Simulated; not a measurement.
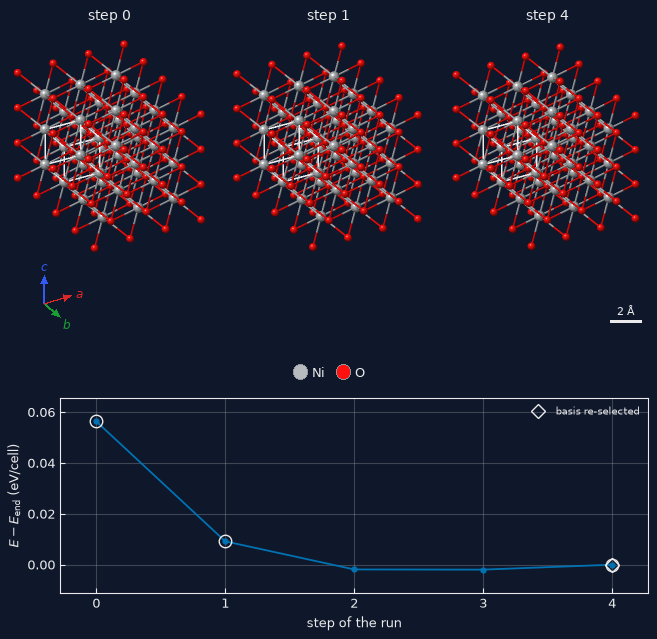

Frames of a relaxation of crystalline NiO (built on the caesium chloride_221 type) (coarse preliminary run), marked on the history of the run. The picture is a ball-and-stick view of the cell of the calculation, repeated 2 × 3 × 2 with one cell outlined, seen from a free direction.

Case: caesium chloride type (Pm-3m, No. 221).

All numbers below come from DFT r2SCAN, scalar-relativistic, plane waves, PAW. (plane-wave cutoff 500 eV; k-point mesh 6 × 6 × 6; occupations gaussian; smearing width 0.1 eV; collinear spin; cell and atoms relaxed; force threshold 0.04 eV/Å; at most 70 steps)

> Describe the path.

The atoms keep their places relative to the cell (all moves are under 0.005 Å). Cell: a = b = c 2.650 → 2.587 Å (−2.4 %). Volume −6.9 %. Among the contacts that change: Ni–O 2.295 → 2.241 Å. The space group stays Pm-3m (No. 221). The energy falls by 56.4 meV per cell of the calculation in 3 accepted moves (4 points after the start). All forces vanish by symmetry, so only the cell relaxes. Pressure: −13.08 GPa at the start and −0.08 GPa at the end. The SCF was repeated once at an unchanged geometry on a basis and grid sized afresh for the cell, which shifted the energy by 1.9 meV per cell of the calculation at most. The run took 7.7 s on 1 thread of Intel(R) Xeon(R) 6975P-C (Granite Rapids) (shared host), peak memory 0.38 GiB. Energy changes below include the shifts from bases selected anew. From step 0 to 1: volume −4.1 %, energy −47.2 meV per cell of the calculation. From step 1 to 4: volume −2.9 %, energy −9.2 meV per cell of the calculation.

```tsv
step	E − E(0), meV/atom	pressure, GPa	volume, Å³/atom	note
0	0.00	-13.08	9.303	
1	-23.58	-6.03	8.923	
2	-29.11	0.91	8.623	
3	-29.14	-0.05	8.661	
4	-28.18	-0.08	8.661	same geometry, new basis
```

Limits of the set-up: the k-point mesh may be coarse for a cell with partly filled bands.
